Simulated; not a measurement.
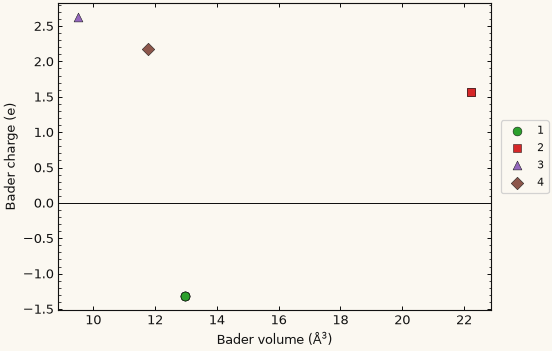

Bader charges of the atoms (positive: electrons lost), against the volumes of their basins.

System: Ba₂YReO₆, space group Fm-3m (No. 225), 10 atoms in the cell, a structure borrowed from another compound; a = 5.88 Å, b = 5.88 Å, c = 5.88 Å, α = 60.00°, β = 60.00°, γ = 60.00°.

Method: DFT with r2SCAN, PAW plane waves, spin-polarised, 5×5×5 k mesh, Fermi-Dirac smearing of 0.1 eV.

Which number is which element?

1 is O; 2 is Ba; 3 is Re; 4 is Y. The Bader charges are Re +2.63 e, Y +2.17 e, Ba +1.57 e and O −1.32 e.

The structure was built from a prototype or by substitution, so it need not be a known phase. The atoms aren't at rest in this cell (largest force 1.2 eV/Å), so the relaxed material can differ. The cell is at 6 GPa in this functional. Spin-orbit coupling is left out, which matters for Re.

The run behind this (10 atoms in its input) took 60 s of wall time on 2 threads (processor not recorded). The program was a development build.
